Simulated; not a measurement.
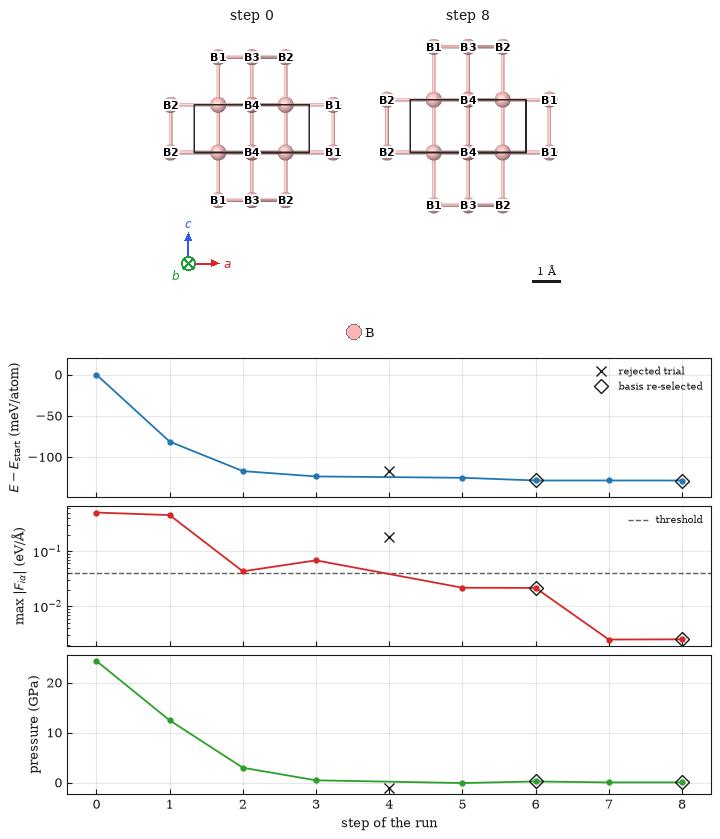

First and last geometry of a relaxation of crystalline B (a generated structure, set up in P4/mmm) (coarse preliminary run), with the history of the run. A ball-and-stick model of the cell of the calculation, seen along the b axis.

The calculation used DFT PBE, scalar-relativistic, plane waves, PAW. Settings: plane-wave cutoff 420 eV; k-point mesh 4 × 4 × 10; occupations gaussian; smearing width 0.1 eV; no spin polarisation; cell and atoms relaxed; force threshold 0.04 eV/Å; at most 70 steps.

Question: What do the curves and the structures tell?

Answer: It converged. The largest moves relative to the cell, 0.021 Å, are those of B1, B2, B3 and B4. B1 goes along −a. The volume changes by +12.2 %, with a = b 4.177 → 4.202 Å (+0.6 %), c 1.731 → 1.919 Å (+10.9 %). Near-neighbour distances that change, for instance: B1–B1 1.731 → 1.919 Å, B1–B3 1.731 → 1.770 Å, B1–B2 1.730 → 1.699 Å. The space group stays P4/mmm (No. 123). After 5 accepted moves (8 points after the start) the energy has fallen by 129 meV per atom. The largest force component goes from 0.5 to 0.0025 eV/Å. The pressure goes from 24.33 to 0.03 GPa. The line search rejected the trial step at point 4 of the run, counted from 0. The SCF was repeated twice at an unchanged geometry on a basis and grid sized afresh for the cell, which shifted the energy by 3.3 meV per atom at most. Cost: 6.2 s on 1 thread of Intel(R) Xeon(R) Platinum 8488C (Sapphire Rapids) (shared host), peak memory 0.36 GiB.

Limits of the set-up: the k-point mesh may be coarse for a cell with partly filled bands.
